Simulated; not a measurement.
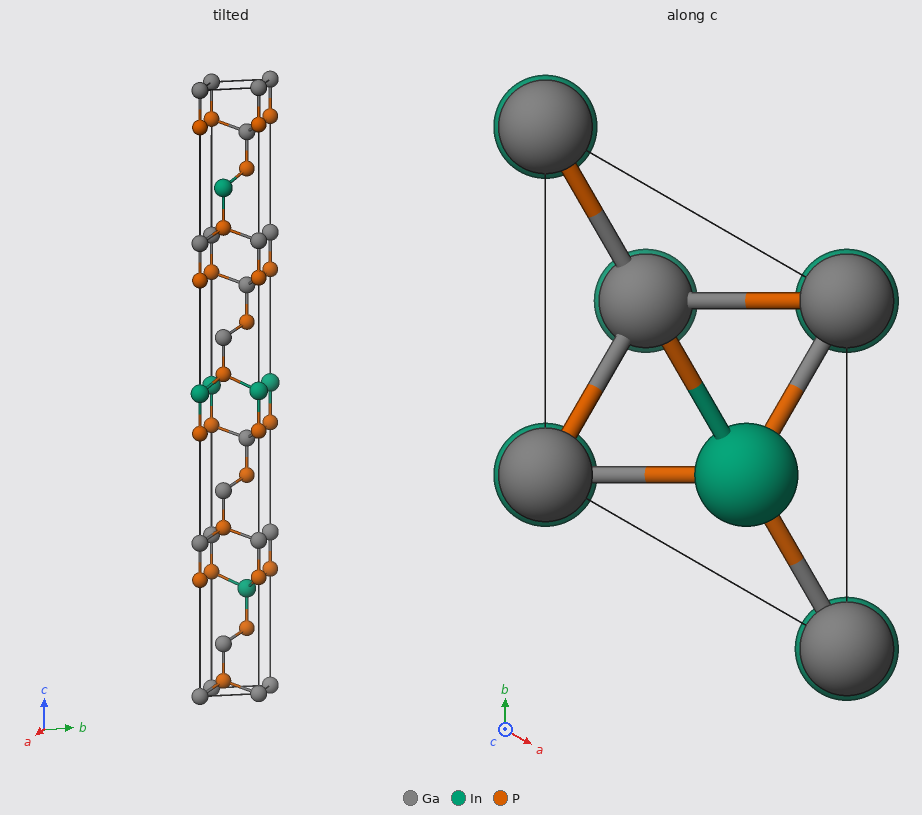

Ball-and-stick representation of a periodic structure, projected slightly off an axis and along the c axis. The edges of the conventional unit cell are marked.

InGa3P4, space group R3m (No. 160), a = 3.933 Å, b = 3.933 Å, c = 38.688 Å, α = 90.00°, β = 90.00°, γ = 120.00°. The initial geometry was a structure type filled with these elements by a generator (whether the compound takes this form wasn't checked). Earlier steps of the study, as a rule a relaxation of our own, may have changed the cell and positions, so they can lie some per cent off the listed ones. It was run through an electronic-structure code as a DFT input.

This one geometry was computed with an electronic-structure code (DFT, plane waves, PAW) at five levels of theory: PBE, r2SCAN, PBE0, PBE with spin-orbit coupling and HSE06. It was relaxed beforehand with r2SCAN.

Q: Which level gives the highest pressure at this volume, and what does that say about its equilibrium volume?

A: Highest: PBE (2.2 GPa) and PBE with spin-orbit coupling (2.2 GPa), which points to the largest equilibrium volume. Lowest, with the smallest volume: r2SCAN (0.0 GPa) and PBE0 (0.3 GPa). Levels within 0.5 GPa of each other can't be told apart.

Q: How does the band gap change with the level of theory?

A: PBE with spin-orbit coupling: a gap of 1.01 eV, direct; PBE: a gap of 1.04 eV, direct; r2SCAN: a gap of 1.45 eV, direct; HSE06: a gap of 1.92 eV, direct; PBE0: a gap of 2.58 eV, direct.

Q: Collect the results in a table.

A:
| level | cutoff (eV) | k-mesh of the run's cell | gap (eV) | pressure (GPa) |
| --- | --- | --- | --- | --- |
| PBE | 420 | 8×8×8 | 1.04 | 2.2 |
| r2SCAN | 500 | 8×8×8 | 1.45 | 0.0 |
| PBE0 | 420 | 4×4×4 | 2.58 | 0.3 |
| PBE with spin-orbit coupling | 420 | 8×8×8 | 1.01 | 2.2 |
| HSE06 | 420 | 4×4×4 | 1.92 | 0.5 |

Gaps are taken on the k-mesh or band path of each run.

Timing: 5 timed runs behind this (inputs of 8 atoms) took 18 s to 4.3 min of wall time each (median 88 s), on 4 threads of Intel Xeon Platinum 8259CL (Skylake/Cascade Lake). Of these: PBE band structure, 18 s; r2SCAN single point, 34 s; PBE0 single point, 4.1 min; HSE06 single point, 4.3 min. Launch command: `dft run input.yaml --threads 4 --pin off --max-ram 6451MiB --backend cpu --events-out ev --progress --plain --runs-dir out`. This isn't a like-for-like benchmark. The hosts were shared, and the program was a development build.
